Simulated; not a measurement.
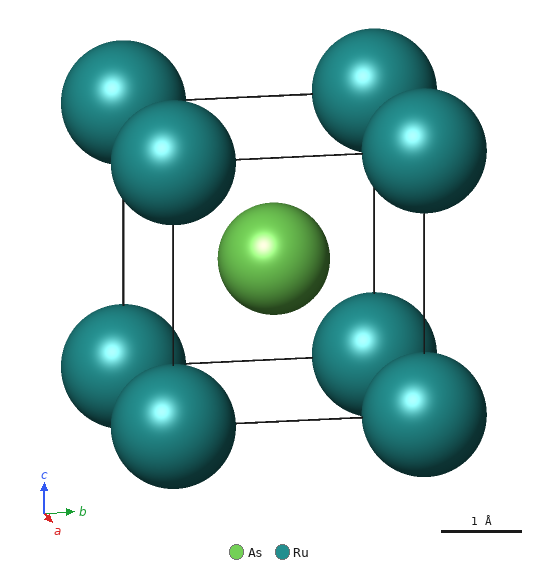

Drawn in the spheres-only manner and seen slightly off an axis. The edges of the simulation cell are marked.

```
CELL_PARAMETERS angstrom
3.22029 0.00000 0.00000
0.00000 3.22029 0.00000
0.00000 0.00000 3.41937
ATOMIC_POSITIONS crystal
As 0.50000 0.50000 0.50000
Ru 0.00000 0.00000 0.00000
```

Setup: unnamed code, DFT, PAW plane waves, r2SCAN; 500 eV cutoff, a 10×10×10 mesh of k-points, Fermi-Dirac smearing of 0.1 eV, no spin polarisation. The pressure of the cell is -27 GPa.

What charge does Bader's analysis assign to each element?

As -0.10 e; Ru +0.10 e. Little charge moves, as in a metallic or covalent solid.

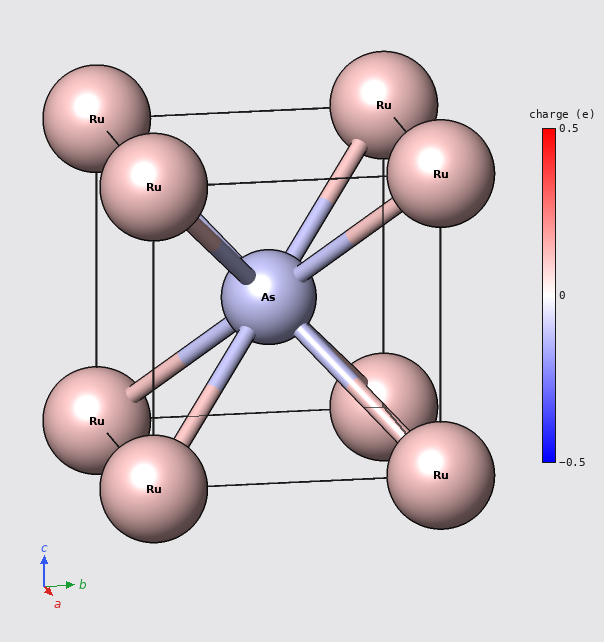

The atoms coloured by those charges.

The structure is a generated cell, made by putting these elements into a known structure type (the compound may or may not exist in this form); no relaxation was done. The program was used for an electronic-structure calculation on it.

At this level of theory the cell isn't at rest (stretched, at -27 GPa), so its distances can differ from those at equilibrium, the more so the softer the solid.

Time and hardware: the run behind this (2 atoms in its input) took 18 s (wall time) on one thread of Intel Xeon 6975P-C (Granite Rapids). Launch command: `dft run input.yaml --threads 1 --pin off --max-ram 2560MiB --backend cpu --events-out ev --progress --plain --runs-dir out`. The host was shared, so the time is rough. The program was a development build.
